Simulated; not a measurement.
## Run report: YbN, single-point calculation (part 1 of 2)

- system: YbN (F-43m, 2 atoms in the cell)
- method: DFT PBE+U, scalar-relativistic, plane waves, PAW, Ueff = 1 eV on Yb atom 1 f, spin-polarised

The structure was built on a prototype by a generator; it need not be a known phase. It belongs to a series of runs on one base structure; here: random orbitals: harmonics, high filling. Figures and captions count atoms from 1; the log counts them from 0 in places.

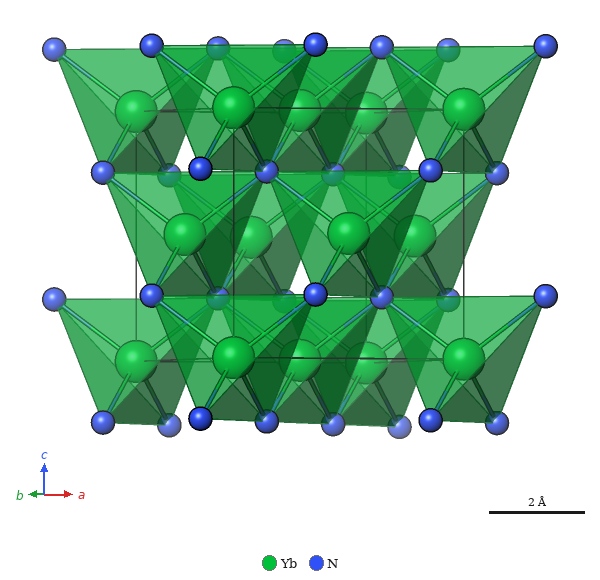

Figure 1. The structure as given in the input (polyhedral view of the cell 4 times as large as that of the calculation, set on its symmetry axes, seen at an oblique angle; polyhedra are completed across the faces of the cell). An atom can appear more than once, as a periodic image.

**Input**
```yaml
crystal:
  lattice:
    - [0.0, 2.6528496, 2.6528496]
    - [2.6528496, 0.0, 2.6528496]
    - [2.6528496, 2.6528496, 0.0]
  atoms:
    - { symbol: Yb, position: [0.0, 0.0, 0.0], spin: 1.0 }
    - { symbol: "N", position: [0.25, 0.25, 0.25] }
basis:
  ecutwfc: 420
  ecutrho_ratio: 4
kpoints:
  mp_grid: { grid: [6, 6, 6] }
hamiltonian:
  xc: pbe
  hubbard:
    sites:
      - { site: 0, l: f, u_eff: 1.0, starting_ns: [{ spin: up, occupation_matrix: s0up }, { spin: down, occupation_matrix: s0down }] }
    occupation_matrices:
      s0up:
        matrix:
          - [0.97, 0.0, 0.0, 0.0, 0.0, 0.0, 0.0]
          - [0.0, 0.97, 0.0, 0.0, 0.0, 0.0, 0.0]
          - [0.0, 0.0, 0.97, 0.0, 0.0, 0.0, 0.0]
          - [0.0, 0.0, 0.0, 0.97, 0.0, 0.0, 0.0]
          - [0.0, 0.0, 0.0, 0.0, 0.97, 0.0, 0.0]
          - [0.0, 0.0, 0.0, 0.0, 0.0, 0.97, 0.0]
          - [0.0, 0.0, 0.0, 0.0, 0.0, 0.0, 0.97]
      s0down:
        matrix:
          - [0.97, 0.0, 0.0, 0.0, 0.0, 0.0, 0.0]
          - [0.0, 0.97, 0.0, 0.0, 0.0, 0.0, 0.0]
          - [0.0, 0.0, 0.97, 0.0, 0.0, 0.0, 0.0]
          - [0.0, 0.0, 0.0, 0.97, 0.0, 0.0, 0.0]
          - [0.0, 0.0, 0.0, 0.0, 0.97, 0.0, 0.0]
          - [0.0, 0.0, 0.0, 0.0, 0.0, 0.02, 0.0]
          - [0.0, 0.0, 0.0, 0.0, 0.0, 0.0, 0.97]
    ns_hold: { iters: 5 }
scf:
  occupations: { method: gaussian, width: 0.05 }
  lower_state_search: "off"
  max_iter: 150
output:
  forces: true
  stress: true
  eigenvalues: true
  populations: true
  hubbard: { sites: [{ site: 0, l: f }] }
  write_density: true
  write_potential: true
  elf: true
  volumetric_format: npy
magnetization:
  spin_polarized: true
```

Run on 2 threads of Arm Neoverse N1, 16 GiB of memory available, shared host.

Run as:
```bash
dft run input.yaml --threads 2 --pin off --max-ram 3072MiB --backend cpu --events-out ev --progress --plain --runs-dir out
```

**Output**
```
Warning: crystal.symmetry: narrowed to the stabiliser of the occupation matrices — unitary ops 24 → 4; lowered by the specified shell (site 0, l: f); largest admitted image defect 4.4e-16, smallest excluded 8.9e-1 — at a splitting's scale: the group the occupation matrices' own texture admits
Yb: projections on atomic orbitals take those of the free atom [Kr 4d10] 4f14 5s2 5p6 5d0 6s2, of charge +0.00 (hamiltonian.pseudopotentials.projection_atoms); the dataset's partial waves leave at most 1.5e-4 of an orbital's norm unspanned inside its sphere
N: projections on atomic orbitals take those of the free atom [He] 2s2 2p3, of charge +0.00 (hamiltonian.pseudopotentials.projection_atoms); the dataset's partial waves leave at most 9.3e-9 of an orbital's norm unspanned inside its sphere
Engine: dft, aarch64-unknown-linux-gnu
Pseudopotentials: kind: paw
Pseudopotential: Yb, paw, valence charge 24, recommended cutoff 420 eV (normal), Yb.paw
Pseudopotential: N, paw, valence charge 5, recommended cutoff 420 eV (normal), N.paw
Functional definition: PBE
  parameter kappa = 0.804
  parameter beta = 0.06672455060314922
  exchange = pbe_x(kappa = kappa, mu = beta*pi^2/3)
  correlation = pbe_c(beta = beta)
Crystal: 2 atoms, lattice volume = 37.339 Å³
Basis set: ecut = 420 eV, 725 PW (Γ), exchange–correlation on 54×54×54 points (8 copies of the dense FFT grid, shifted against one another)
Bands: 19, of which v1, the nominal top of the filled ones, is band 15 counted from 1 (14 counted from 0)
Symmetry: 4 space group operations
k-points: 46 of 216 (time reversal used)
Non-local potential: Yb, projectors of the file, l = 0: 3, l = 1: 2, l = 2: 2, l = 3: 3
Non-local potential: N, projectors of the file, l = 0: 2, l = 1: 2, l = 2: 1
PAW form: soft (Blöchl's): semilocal exchange-correlation on the pseudo side does not see the compensation charge
PAW one-centre angular grid: Yb, 590 points (default); XC on 64 Gauss nodes
PAW one-centre angular grid: N, 110 points (default); XC on 64 Gauss nodes
Initial density: superposition of atomic densities (chi_scale 0.1, normalization cell)
Starting moments: Σ|m| = 1 μB on 1 of 2 sites
Initial wavefunctions: pseudopotential atomic-orbital guess
Functional: x = pbe(κ = 0.804, μ = 0.2195149727645171), c = pbe(β = 0.06672455060314922)
SCF iter   1: F=—  HF=-14185.396458 eV  |F-HF|=—  |Δ(HF+E_count)|=         —  Δρ=1.37e-1 (↑9.41e-2 ↓1.37e-1)  dr2=2.27e1  dr2_m=4.29e-1  M=1.000 μB ∫|m|=1.073 μB  β_m=1.00  ethr=3.10e-3  ⟨swp⟩=5.2  Hψ=8344  notcnv=0
preconditioner: auto → none  [insulator: Δε(μ)=0.148 eV  Ē_g=11.644 eV  σ=0.050 eV  W_gap=0.95  n_scr=14 (ndim 8)  ℏωp=31.6 eV  f_vac=0.000  D(μ)=0.03/eV (n_scr^D=0)  ε∞_Penn≈8.4]
SCF iter   2: F=—  HF=-14183.820710 eV  |F-HF|=—  |Δ(HF+E_count)|=    1.58e0  Δρ=1.74e-1 (↑5.35e-2 ↓1.74e-1)  dr2=1.42e1  dr2_m=2.32e0  M=0.114 μB ∫|m|=0.137 μB  β_m=0.30  ethr=3.10e-3  ⟨swp⟩=4.3  Hψ=5844  notcnv=0  defer=46
preconditioner: auto → Kerker (q_TF=auto, 2.616 Å⁻¹)  [metal: Δε(μ)=0.003 eV  Ē_g=13.971 eV  σ=0.050 eV  W_gap=0.04  n_scr=14 (ndim 8)  ℏωp=31.6 eV  f_vac=0.000  D(μ)=5.96/eV (n_scr^D=112)]
spin=Collinear: Kerker preconditioning applied to the charge; magnetization (m = ρ↑ − ρ↓) channel mixes plain (no charge-response kernel on spin).
SCF iter   3: F=—  HF=-14180.652319 eV  |F-HF|=—  |Δ(HF+E_count)|=    3.17e0  Δρ=6.72e-2 (↑3.03e-2 ↓6.72e-2)  dr2=3.44e0  dr2_m=1.90e-1  M=1.000 μB ∫|m|=1.029 μB  β_m=1.00  ethr=3.10e-3  ⟨swp⟩=4.2  Hψ=5375  notcnv=0  defer=27
SCF iter   4: F=—  HF=-14180.352466 eV  |F-HF|=—  |Δ(HF+E_count)|=   3.00e-1  Δρ=1.22e-1 (↑3.53e-2 ↓1.22e-1)  dr2=4.17e0  dr2_m=1.77e0  M=0.288 μB ∫|m|=0.305 μB  β_m=0.30  ethr=3.10e-3  ⟨swp⟩=3.3  Hψ=4309  notcnv=0  defer=7
SCF iter   5: F=—  HF=-14180.506479 eV  |F-HF|=—  |Δ(HF+E_count)|=   1.54e-1  Δρ=5.95e-2 (↑2.50e-2 ↓5.95e-2)  dr2=2.45e0  dr2_m=1.31e-1  M=1.000 μB ∫|m|=1.014 μB  β_m=1.00  ethr=3.10e-3  ⟨swp⟩=3.2  Hψ=4268  notcnv=0  defer=25
SCF iter   6: F=—  HF=-14180.121796 eV  |F-HF|=—  |Δ(HF+E_count)|=   3.85e-1  Δρ=6.91e-2 (↑2.35e-2 ↓6.91e-2)  dr2=8.10e-1  dr2_m=7.17e-1  M=0.683 μB ∫|m|=0.689 μB  β_m=0.30  ethr=3.10e-3  ⟨swp⟩=3.1  Hψ=4101  notcnv=0
Mixer restart at iter 6: flushing history
SCF iter   7: F=—  HF=-14180.212330 eV  |F-HF|=—  |Δ(HF+E_count)|=         —  Δρ=3.28e-2 (↑1.28e-2 ↓3.28e-2)  dr2=1.45e-1  dr2_m=1.74e-1  M=0.850 μB ∫|m|=0.853 μB  β_m=0.30  ethr=2.79e-3  ⟨swp⟩=2.0  Hψ=2709  notcnv=0  defer=1
SCF iter   8: F=—  HF=-14180.324721 eV  |F-HF|=—  |Δ(HF+E_count)|=   1.12e-1  Δρ=2.61e-2 (↑1.33e-2 ↓2.61e-2)  dr2=4.81e-1  dr2_m=2.24e-2  M=1.000 μB ∫|m|=1.010 μB  β_m=1.00  ethr=5.02e-4  ⟨swp⟩=3.1  Hψ=3518  notcnv=0  defer=11
SCF iter   9: F=—  HF=-14180.291018 eV  |F-HF|=—  |Δ(HF+E_count)|=   3.37e-2  Δρ=1.89e-2 (↑1.48e-2 ↓1.89e-2)  dr2=1.22e-2  dr2_m=9.09e-2  M=0.958 μB ∫|m|=0.965 μB  β_m=0.30  ethr=5.02e-4  ⟨swp⟩=2.6  Hψ=3755  notcnv=0  defer=2
SCF iter  10: F=—  HF=-14180.323192 eV  |F-HF|=—  |Δ(HF+E_count)|=   3.22e-2  Δρ=1.01e-2 (↑1.01e-2 ↓9.46e-3)  dr2=1.40e-3  dr2_m=3.22e-2  M=0.993 μB ∫|m|=1.002 μB  β_m=0.30  ethr=4.21e-5  ⟨swp⟩=2.2  Hψ=3434  notcnv=0  defer=2
SCF iter  11: F=—  HF=-14180.347504 eV  |F-HF|=—  |Δ(HF+E_count)|=   2.43e-2  Δρ=7.86e-3 (↑7.86e-3 ↓4.48e-3)  dr2=1.34e-2  dr2_m=7.97e-3  M=1.000 μB ∫|m|=1.013 μB  β_m=0.30  ethr=4.84e-6  ⟨swp⟩=2.5  Hψ=3800  notcnv=0  defer=4
SCF iter  12: F=—  HF=-14180.353179 eV  |F-HF|=—  |Δ(HF+E_count)|=   5.68e-3  Δρ=1.24e-2 (↑5.52e-3 ↓1.24e-2)  dr2=1.47e-2  dr2_m=2.74e-2  M=0.996 μB ∫|m|=1.008 μB  β_m=0.30  ethr=4.84e-6  ⟨swp⟩=2.1  Hψ=3332  notcnv=0  defer=4
Mixer restart at iter 12: flushing history
spin-set hold released at iteration 12 (site moments contracting): the magnetisation degrees of freedom join the quasi-Newton model from the next iteration; the mixer history was flushed
SCF iter  13: F=—  HF=-14180.368350 eV  |F-HF|=—  |Δ(HF+E_count)|=   1.52e-2  Δρ=5.38e-3 (↑5.15e-3 ↓5.38e-3)  dr2=2.44e-2  dr2_m=2.97e-3  M=1.000 μB ∫|m|=1.019 μB  β_m=0.33  ethr=4.84e-6  ⟨swp⟩=3.2  Hψ=4428  notcnv=0  defer=7
SCF iter  14: F=—  HF=-14180.384133 eV  |F-HF|=—  |Δ(HF+E_count)|=   1.58e-2  Δρ=2.16e-2 (↑2.22e-3 ↓2.16e-2)  dr2=1.28e-1  dr2_m=4.79e-2  M=0.986 μB ∫|m|=0.999 μB  β_m=0.03  ethr=4.84e-6  ⟨swp⟩=3.1  Hψ=4805  notcnv=0  defer=9  recentre
SCF iter  15: F=—  HF=-14180.374139 eV  |F-HF|=—  |Δ(HF+E_count)|=   9.99e-3  Δρ=4.69e-3 (↑3.65e-3 ↓4.69e-3)  dr2=1.89e-3  dr2_m=4.92e-3  M=1.000 μB ∫|m|=1.018 μB  β_m=0.10  ethr=4.84e-6  ⟨swp⟩=3.0  Hψ=4476  notcnv=0  defer=11
SCF iter  16: F=—  HF=-14180.387181 eV  |F-HF|=—  |Δ(HF+E_count)|=   1.30e-2  Δρ=3.07e-3 (↑2.31e-3 ↓3.07e-3)  dr2=2.53e-4  dr2_m=2.35e-3  M=1.000 μB ∫|m|=1.023 μB  β_m=0.25  ethr=4.84e-6  ⟨swp⟩=2.1  Hψ=3544  notcnv=0  defer=11
SCF iter  17: F=—  HF=-14180.398264 eV  |F-HF|=—  |Δ(HF+E_count)|=   1.11e-2  Δρ=3.87e-3 (↑7.91e-4 ↓3.87e-3)  dr2=6.46e-3  dr2_m=9.49e-4  M=1.000 μB ∫|m|=1.032 μB  β_m=0.60  ethr=8.72e-7  ⟨swp⟩=3.2  Hψ=4408  notcnv=0  defer=11
SCF iter  18: F=—  HF=-14180.403888 eV  |F-HF|=—  |Δ(HF+E_count)|=   5.62e-3  Δρ=6.91e-3 (↑4.89e-4 ↓6.91e-3)  dr2=1.85e-2  dr2_m=3.62e-3  M=1.000 μB ∫|m|=1.037 μB  β_m=0.26  ethr=8.72e-7  ⟨swp⟩=2.6  Hψ=3651  notcnv=0  defer=12  recentre
SCF iter  19: F=—  HF=-14180.402559 eV  |F-HF|=—  |Δ(HF+E_count)|=   1.33e-3  Δρ=4.56e-3 (↑7.10e-4 ↓4.56e-3)  dr2=9.06e-3  dr2_m=1.39e-3  M=1.000 μB ∫|m|=1.034 μB  β_m=0.33  ethr=8.72e-7  ⟨swp⟩=2.1  Hψ=3192  notcnv=0  defer=13
SCF iter  20: F=—  HF=-14180.410087 eV  |F-HF|=—  |Δ(HF+E_count)|=   7.53e-3  Δρ=8.49e-3 (↑6.34e-4 ↓8.49e-3)  dr2=2.90e-2  dr2_m=5.42e-3  M=1.000 μB ∫|m|=1.040 μB  β_m=0.09  ethr=8.72e-7  ⟨swp⟩=3.1  Hψ=4492  notcnv=0  defer=13  recentre
SCF iter  21: F=—  HF=-14180.405582 eV  |F-HF|=—  |Δ(HF+E_count)|=   4.51e-3  Δρ=2.09e-3 (↑6.75e-4 ↓2.09e-3)  dr2=2.21e-3  dr2_m=2.49e-4  M=1.000 μB ∫|m|=1.033 μB  β_m=0.19  ethr=8.72e-7  ⟨swp⟩=2.0  Hψ=3601  notcnv=0  defer=12
SCF iter  22: F=—  HF=-14180.409625 eV  |F-HF|=—  |Δ(HF+E_count)|=   4.04e-3  Δρ=5.76e-3 (↑9.16e-4 ↓5.76e-3)  dr2=1.61e-2  dr2_m=2.13e-3  M=1.000 μB ∫|m|=1.038 μB  β_m=0.44  ethr=8.72e-7  ⟨swp⟩=3.1  Hψ=4899  notcnv=0  defer=12  recentre
SCF iter  23: F=—  HF=-14180.407695 eV  |F-HF|=—  |Δ(HF+E_count)|=   1.93e-3  Δρ=6.83e-3 (↑5.68e-4 ↓6.83e-3)  dr2=2.02e-2  dr2_m=3.48e-3  M=1.000 μB ∫|m|=1.041 μB  β_m=0.46  ethr=8.72e-7  ⟨swp⟩=3.3  Hψ=4704  notcnv=0  defer=12
SCF iter  24: F=—  HF=-14180.409339 eV  |F-HF|=—  |Δ(HF+E_count)|=   1.64e-3  Δρ=4.56e-3 (↑3.89e-4 ↓4.56e-3)  dr2=9.30e-3  dr2_m=1.59e-3  M=1.000 μB ∫|m|=1.040 μB  β_m=0.58  ethr=8.72e-7  ⟨swp⟩=3.0  Hψ=3916  notcnv=0  defer=12
SCF iter  25: F=—  HF=-14180.408699 eV  |F-HF|=—  |Δ(HF+E_count)|=   6.40e-4  Δρ=2.23e-3 (↑1.92e-4 ↓2.23e-3)  dr2=1.29e-3  dr2_m=4.75e-4  M=1.000 μB ∫|m|=1.032 μB  β_m=0.79  ethr=8.72e-7  ⟨swp⟩=3.2  Hψ=4262  notcnv=0  defer=12
SCF iter  26: F=—  HF=-14180.409804 eV  |F-HF|=—  |Δ(HF+E_count)|=   1.11e-3  Δρ=3.54e-3 (↑1.46e-4 ↓3.54e-3)  dr2=4.40e-3  dr2_m=1.02e-3  M=1.000 μB ∫|m|=1.031 μB  β_m=0.90  ethr=8.72e-7  ⟨swp⟩=3.4  Hψ=4352  notcnv=0  defer=12  recentre
SCF iter  27: F=—  HF=-14180.409517 eV  |F-HF|=—  |Δ(HF+E_count)|=   2.87e-4  Δρ=6.73e-4 (↑7.03e-5 ↓6.73e-4)  dr2=1.85e-4  dr2_m=3.32e-5  M=1.000 μB ∫|m|=1.035 μB  β_m=0.73  ethr=8.72e-7  ⟨swp⟩=2.4  Hψ=3625  notcnv=0  defer=11
SCF iter  28: F=—  HF=-14180.409562 eV  |F-HF|=—  |Δ(HF+E_count)|=   4.44e-5  Δρ=1.23e-4 (↑1.99e-5 ↓1.23e-4)  dr2=6.92e-6  dr2_m=1.18e-6  M=1.000 μB ∫|m|=1.034 μB  β_m=0.84  ethr=6.37e-7  ⟨swp⟩=2.4  Hψ=3008  notcnv=0  defer=11
SCF iter  29: F=—  HF=-14180.409564 eV  |F-HF|=—  |Δ(HF+E_count)|=   2.44e-6  Δρ=1.11e-4 (↑1.08e-5 ↓1.11e-4)  dr2=5.16e-6  dr2_m=1.00e-6  M=1.000 μB ∫|m|=1.034 μB  β_m=0.80  ethr=2.38e-8  ⟨swp⟩=2.1  Hψ=3105  notcnv=0  defer=11
SCF iter  30: F=—  HF=-14180.409564 eV  |F-HF|=—  |Δ(HF+E_count)|=   3.81e-8  Δρ=1.97e-5 (↑4.61e-6 ↓1.97e-5)  dr2=1.35e-7  dr2_m=3.58e-8  M=1.000 μB ∫|m|=1.034 μB  β_m=0.90  ethr=1.78e-8  ⟨swp⟩=1.1  Hψ=1739  notcnv=0  defer=11
SCF iter  31: F=—  HF=-14180.409564 eV  |F-HF|=—  |Δ(HF+E_count)|=   8.83e-8  Δρ=1.74e-5 (↑2.24e-6 ↓1.74e-5)  dr2=1.06e-7  dr2_m=2.71e-8  M=1.000 μB ∫|m|=1.034 μB  β_m=0.79  ethr=3.45e-10  ⟨swp⟩=11.3  Hψ=14849  notcnv=0
iter 32 met the thresholds in force, and the SCF goes on: an eigenvalue changes by 0.81 meV, over its tolerance of 0.50 meV (output.eigenvalues, Limitations)
SCF iter  32: F=-14180.409564 eV  HF=-14180.409564 eV  |F-HF|=1.18e-8  |Δ(HF+E_count)|=   2.56e-9  Δρ=5.15e-6 (↑1.32e-6 ↓5.15e-6)  dr2=1.10e-8  dr2_m=1.72e-9  M=1.000 μB ∫|m|=1.034 μB  β_m=0.87  ethr=3.45e-10  ⟨swp⟩=8.2  Hψ=11449  notcnv=0
SCF iter  33: F=-14180.409564 eV  HF=-14180.409564 eV  |F-HF|=5.82e-11  |Δ(HF+E_count)|=   1.73e-9  Δρ=6.53e-7 (↑4.61e-7 ↓6.53e-7)  dr2=3.51e-10  dr2_m=1.50e-11  M=1.000 μB ∫|m|=1.034 μB  ethr=3.79e-11  ⟨swp⟩=6.7  Hψ=11270  notcnv=0
the search or the solves at the SCF's close seem to have found levels that the self-consistency loop had missed (the run counts 1). By its estimate they hold under 1e-12 electrons; where the run keeps them, the occupations were computed again with them
WARN: hamiltonian.hubbard: on 1 of 2 specified blocks the occupation matrix of this SCF's result fails the test of the specified filling. At site 0 ↓ (sites count from 0 in the list of atoms of the cell that this SCF solves) the least filled combination of the orbitals specified full has occupation 0.630, and the fullest combination of the orbitals specified empty has occupation 0.774; the filling counts as kept where the first is at least 0.75 and exceeds the second by more than 0.25. The state of this SCF's result may not hold the specified filling, though these bounds can also misjudge a state that does. This warning does not say which state is lower in energy, or whether the specified filling is a self-consistent state at all; see hamiltonian.hubbard.sites[].starting_ns, Limitations, and scf.initial_density.shell_occupations in the input reference
SCF 1 converged in 33 iterations: F = -14180.409564 eV  dr2 = 3.51e-10
  greatest PAW one-centre occupation: 0.997 electrons in one spin orbital (limit 2), on the Yb atom at site 0 (counted from 0), in its partial waves of l = 0
```

Timing: the run behind this (2 atoms in its input) took 29 s of wall time on 2 threads of Arm Neoverse N1. The machine was shared with other jobs. The program was a development build.
